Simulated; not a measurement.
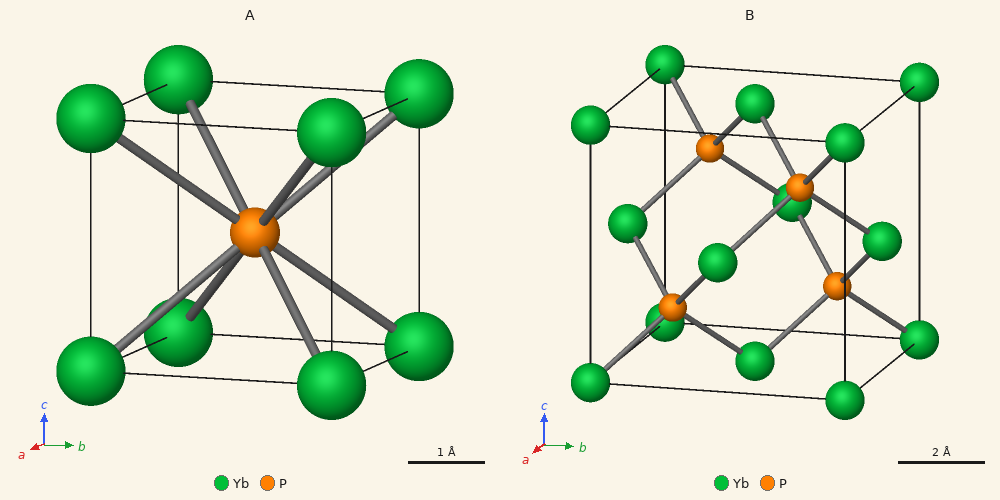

Two structures of YbP, each relaxed to rest (conventional cells in solid outline, small ones repeated, not to one scale). Method: DFT PBEsol, scalar-relativistic, plane waves, PAW, with collinear spins.

What are A and B?

A: caesium chloride (CsCl, B2) type, Pm-3m. B: zinc blende (sphalerite type), F-43m.

Which has the lower energy, and by how much?

A is lower, by 457 meV/atom at this level of theory (energies at zero smearing). Volumes: A 19.5, B 29.7 Å³/atom.

One or both may be structure types tried for this composition rather than known phases.

Of two timed runs behind this (inputs of 2 atoms), the shorter took 3.6 s of wall time and the longer 23 s, on 4 threads of Arm Neoverse V1 (where recorded). Some hosts were shared, so the times are rough. The program was a development build.
